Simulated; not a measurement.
System: SrTiO₃, space group P4mm (No. 99) (cell built by us, not taken from a database).

Starting cell:
```cif
data_structure
_symmetry_space_group_name_H-M 'P 1'
_symmetry_Int_Tables_number 1
_cell_length_a 3.8879
_cell_length_b 3.8879
_cell_length_c 3.9047
_cell_angle_alpha 90.000
_cell_angle_beta 90.000
_cell_angle_gamma 90.000
_cell_volume 59.02
loop_
_atom_site_label
_atom_site_type_symbol
_atom_site_fract_x
_atom_site_fract_y
_atom_site_fract_z
_atom_site_occupancy
Sr1 Sr 0.50000 0.50000 0.58188 1
Ti1 Ti 0.00000 0.00000 0.08408 1
O1 O 0.00000 0.50000 0.06418 1
O2 O 0.50000 0.00000 0.06418 1
O3 O 0.00000 0.00000 0.56569 1
```

Method: perturbation theory at the zone centre of a relaxed insulator, optical modes (intensities summed over a level), dielectric tensors and Born charges, a negative frequency is imaginary, spin-unpolarised plane waves. Level: PBEsol.

periodic directions 3; potentials PAW; wave cutoff 420 eV; k mesh 6×6×6.

Describe the result: the infrared spectrum of the zone-centre phonons.

Two modes are imaginary, the softest at 47.2i cm⁻¹, so the structure is dynamically unstable. The strongest infrared line is at 534.2 cm⁻¹, followed by 198.3 (99 % of it), 114.2 (97 % of it) and 546.6 (57 % of it).

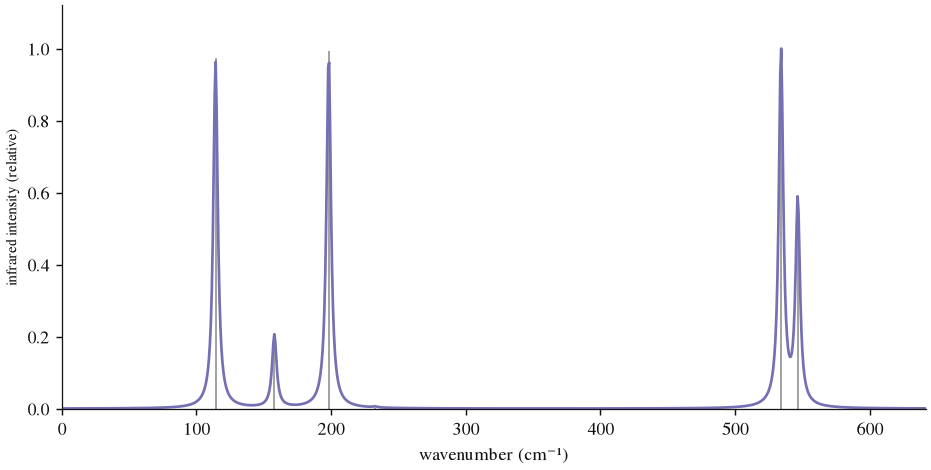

Lines are broadened by Lorentzians of 4 cm⁻¹ full width; the spectrum is scaled to its strongest line. These are zero-field (TO) frequencies; inactive modes don't show. Modes with imaginary frequency are left out of the spectrum.

Caveats: empty bands loosely converged; reference bands not vouched for.

The PBEsol phonon run behind this needed 44 s on one NVIDIA H100 GPU, with 2 threads of AMD EPYC 7R13 (Zen 3). The host was shared, and the program was a development build.
